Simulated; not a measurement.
System: zincblende MgTe, space group F-43m (No. 216), 2 atoms in the primitive cell, relaxed with r2SCAN; unstrained, cubic a = 6.466 Å. All lengths are scaled by the strain listed; symmetry fixes the atoms. Points keep the names and reduced coordinates of the unstrained primitive cell. Method: PBE, built-in PAW set, no spin polarisation, no spin-orbit coupling, 8×8×8 k mesh, 420 eV cutoff.

At 0 % the lowest conduction levels at the points plotted lie 2.42 eV (Γ), 2.86 eV (X), 3.22 eV (L) and 3.46 eV (U) above the valence top at Γ.

> How does each level move from −4 % to +4.34 %?

Γ falls by 1.11 eV, X rises by 0.35 eV, L falls by 0.62 eV and U rises by 0.10 eV. Straight lines through the points have slopes of −133 at Γ, +42 at X, −75 at L and +11 at U (meV for each 1 % of strain). Going by straight lines between the points, the lowest is the one at X up to about −2.4 % and the one at Γ beyond. With the valence top at Γ, the lowest of these transitions turns from indirect to direct near −2.4 %.

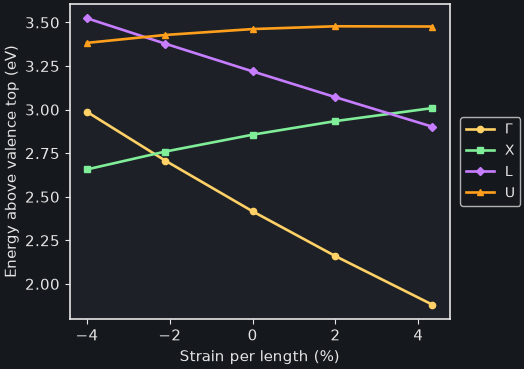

Lowest conduction level at each named k point, counted from the valence-band top at Γ. The names follow the standardised cell of this lattice; in reduced coordinates of the cell that was run, X is (−0.5, −0.5, 0), L is (0, 0, 0.5) and U is (−0.375, −0.375, 0.25).

```
 strain  Γ (eV)  X (eV)  L (eV)  U (eV)
   −4 %    2.99    2.66    3.52    3.38
−2.11 %    2.71    2.76    3.38    3.43
    0 %    2.42    2.86    3.22    3.46
   +2 %    2.16    2.93    3.07    3.48
+4.34 %    1.88    3.01    2.90    3.48
```

Spin-orbit coupling is left out, which matters for Te. LDA, GGA and most meta-GGA functionals understate gaps. The usual form of MgTe is wurtzite or NiAs-type.

Cost: 5 timed runs behind this (PBE single point; inputs of 2 atoms) needed 1.5 to 4 s of wall time each (median 1.7 s), on 2 to 4 threads of Arm Neoverse V2 (where recorded). Some hosts were shared with other jobs. The program was a development build.
